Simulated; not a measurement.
This input was run:

```
crystal:
  lattice:
    - [0.0, 2.6940858334, 2.6940858334]
    - [2.6940858334, 0.0, 2.6940858334]
    - [2.6940858334, 2.6940858334, 0.0]
  atoms:
    - { symbol: Zn, position: [0.0, 0.0, 0.0] }
    - { symbol: S, position: [0.25, 0.25, 0.25] }
kpoints:
  mp_grid: { grid: [8, 8, 8] }
  band_path:
    path:
      - [0.0, 0.0, 0.0]
      - [-0.5, -0.5, 0.0]
      - [-0.375, -0.375, 0.25]
      - [-0.375, 0.0, 0.375]
      - [0.0, 0.0, 0.5]
      - [-0.5, -0.25, 0.25]
    npoints: 1
hamiltonian:
  xc: r2scan
scf:
  occupations: { method: fixed }
  n_extra_bands: 4
output:
  forces: true
  stress: true
  eigenvalues: true
```

Run as:
```bash
dft run input.yaml --threads 4 --pin off --max-ram 4608MiB --backend cpu --events-out ev --progress --plain --runs-dir out
```

Predict the main features of the density of states.

There is a gap; over the k points computed it is 2.71 eV (direct among those points). The upper group of valence states starts about 6.6 eV under the valence-band top, with a gap beneath it; it holds about 16 electrons a cell. Within the window shown, the tallest peak of the filled states lies 6.3 eV under the valence-band top, at about 13 states per eV and cell.

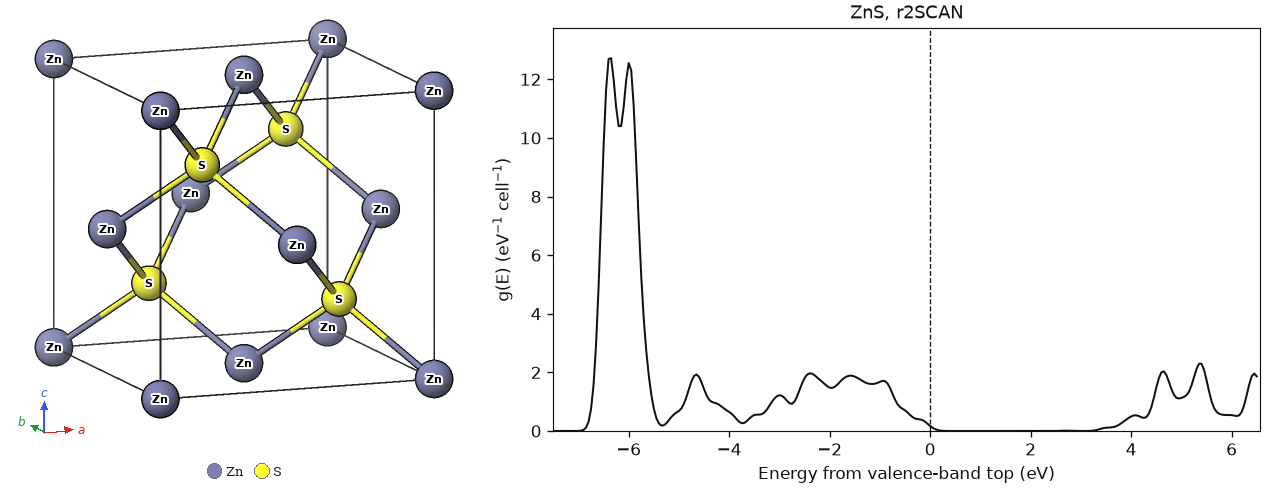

Density of states, beside the structure. Energies are counted from the top of the valence band. The curve is built from the levels of the k mesh with Gaussians 0.3 eV wide, which also blur the band edges.

Time and hardware: the r2SCAN single point behind this (2 atoms in its input) took 3.1 s (wall time) on 4 threads of Intel Xeon at 2.5 GHz (Skylake/Cascade Lake). The host was shared, and the program was a development build.
